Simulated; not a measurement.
System: Ti₃AlN, space group Pm-3m (No. 221) (cell built by us, not taken from a database).

Input of the run:
```
crystal:
  lattice:
    - [4.1308890282, 0.0, 0.0]
    - [0.0, 4.1308890282, 0.0]
    - [0.0, 0.0, 4.1308890282]
  atoms:
    - { symbol: Ti, position: [0.0, 0.5, 0.5] }
    - { symbol: Ti, position: [0.5, 0.5, 0.0] }
    - { symbol: Ti, position: [0.5, 0.0, 0.5] }
    - { symbol: Al, position: [0.0, 0.0, 0.0] }
    - { symbol: "N", position: [0.5, 0.5, 0.5] }
basis:
  ecutwfc: 420
kpoints:
  mp_grid: { grid: [10, 10, 10] }
hamiltonian:
  xc: pbe
scf:
  occupations: { method: fermi_dirac, width: 0.15 }
output:
  eigenvalues: true
phonons:
  method: dfpt
  eigenvectors: true
  qmesh: [2, 2, 2]
  temperatures: { t_max: 1000, t_step: 100 }
  qpath:
    path:
      - [[0.0, 0.0, 0.0], [0.0, 0.5, 0.0], [0.5, 0.5, 0.0], [0.0, 0.0, 0.0], [0.5, 0.5, 0.5], [0.0, 0.5, 0.0]]
      - [[0.5, 0.5, 0.5], [0.5, 0.5, 0.0]]
    npoints: 8
```

Run as:
```bash
dft run input.yaml --threads 1 --pin off --max-ram 2560MiB --backend cpu --events-out ev --progress --plain --runs-dir out
```

How it was computed, with an electronic-structure code: harmonic phonon frequencies at the irreducible points of a q mesh with atoms at rest in the given cell, q in fractions of the reciprocal cell vectors, no long-range term at q = 0, imaginary frequencies are negative, the first points where there are many; plane waves with PAW datasets. Level: PBE, no spin polarisation.

- wave cutoff: 420 eV
- k mesh: 10×10×10
- occupations: Fermi–Dirac
- smearing width: 0.15 eV
- pressure: 0 GPa
- phonon method: linear response
- q mesh: 2×2×2

Describe the result: the phonon frequencies at several wave vectors (in fractions of the reciprocal vectors of the given cell).

Imaginary modes appear at (0 −0.5 −0.5), the softest at 91.4i cm⁻¹, so the structure is dynamically unstable. The highest mode among the wave vectors computed lies at 627.1 cm⁻¹, at (0 0 0).

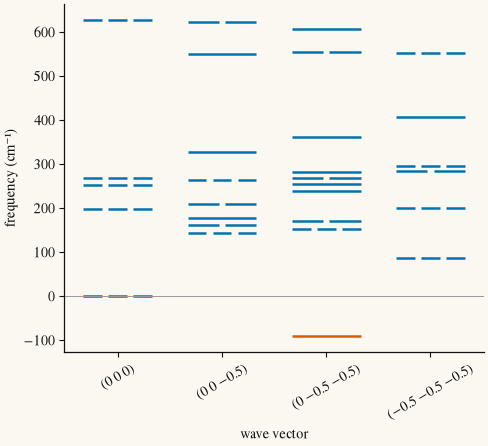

Imaginary frequencies are drawn as negative.

Keep in mind: metal sensitive to the k mesh; vibrations at or below zero.

Run time: the PBE phonon run behind this needed 9.2 min (wall time) on one thread of Intel Xeon 6975P-C (Granite Rapids), with a peak memory of 1.4 GiB. The host was shared with other jobs. The program was a development build.
